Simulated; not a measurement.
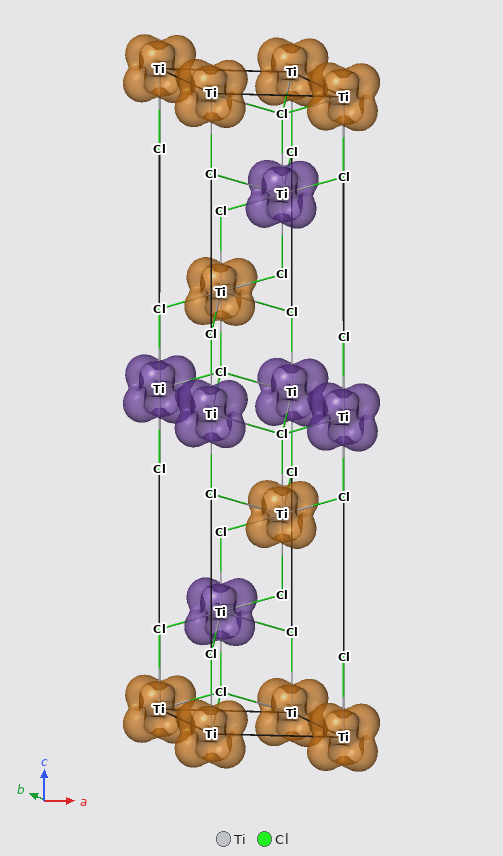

The picture shows: TiCl2. Isosurfaces of the spin density (up minus down) at +0.05 (orange) and −0.05 e/Å³ (purple), seen slightly off an axis. Sticks mark near contacts.

Space group Fm-3m; started from the fluorite prototype, which need not be the ambient phase; the SCF solution may not be the lowest one; Hubbard U of 4 eV on Ti d only; the program warned that another magnetic order may lie lower; spin-polarised.

Method: DFT r2SCAN+U, scalar-relativistic, plane waves, PAW.

Core electrons are frozen (PAW), and the valence fields are smoothed inside the atomic spheres.

### Where is the spin, and how is it ordered?

The largest spin moments sit on Ti: +1.7 μB (×3) and −1.7 μB (×3) in one cell of 18 atoms: antiferromagnetic in this solution, which needn't be the ground state, with some nearest magnetic neighbours parallel and some opposed. The cell of the calculation (6 atoms) carries 0.0 μB of net spin moment.

Timing: the r2SCAN+U cell relaxation behind this (6 atoms in its input) took 71 s (wall time) on one thread of Intel Xeon Platinum 8488C (Sapphire Rapids), with a peak memory of 1 GiB. The host was shared with other jobs. The program was a development build.
